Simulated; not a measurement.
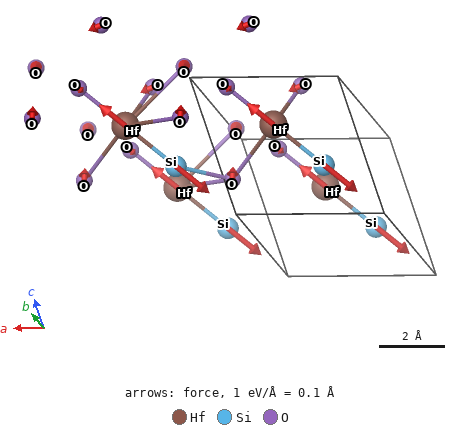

Starting geometry of solid HfSiO$_{4}$ (a generated structure, set up in R3m) (coarse preliminary run) with the computed forces as red arrows. The picture is a ball-and-stick view of the cell of the calculation, repeated 2 × 2 × 1 with one cell outlined, seen from a free direction.

These are results of DFT PBE, scalar-relativistic, plane waves, PAW, not measurements. Set-up: plane-wave cutoff 420 eV; k-point mesh 6 × 6 × 6; occupations gaussian; smearing width 0.1 eV; no spin polarisation; cell and atoms relaxed; force threshold 0.04 eV/Å; at most 70 steps.

What follows when this structure is relaxed?

It isn't relaxed: the largest force vector, on the Si atom, is 13.98 eV/Å. The final displacements follow the starting forces only in part (cosine between the two patterns 0.80). The atom that moves furthest relative to the cell is the Si atom (2.06 Å along [−1 −1 −1]). Largest moves by element: Si 2.06 Å, O 1.08 Å, Hf 0.32 Å. Cell: a = b = c 4.625 → 6.124 Å (+32.4 %), α 71.7° → 49.7°, β 71.7° → 49.7°, γ 71.7° → 49.7°. Volume +41.8 %. Among the contacts that change: Hf–Si 2.096 → 5.677 Å, O–O 1.756 → 2.691 Å, O–Si 2.119 → 1.554 Å, Hf–O 2.819 → 2.590 Å. Near contacts open: Hf–Si (2.10 → 5.68 Å). Bond angles that change, for instance: Hf–O–Hf 148.0° → 167.1°, Hf–O–Si 85.5° → 88.7°. The space group stays R3m (No. 160). The energy falls by 16.205 eV per cell of the calculation in 27 accepted moves (34 points after the start). Largest force component: 14 eV/Å at the start, 0.028 eV/Å at the end. The pressure goes from 8.68 to 0.03 GPa. The line search rejected the trial step at point 30 of the run, counted from 0. The SCF was repeated 6 times at an unchanged geometry on a basis and grid sized afresh for the cell, which shifted the energy by 0.252 eV per cell of the calculation at most. Cost: 7.8 min on 1 thread of Intel(R) Xeon(R) Processor @ 2.70GHz, with other jobs on the host, peak memory 0.48 GiB.
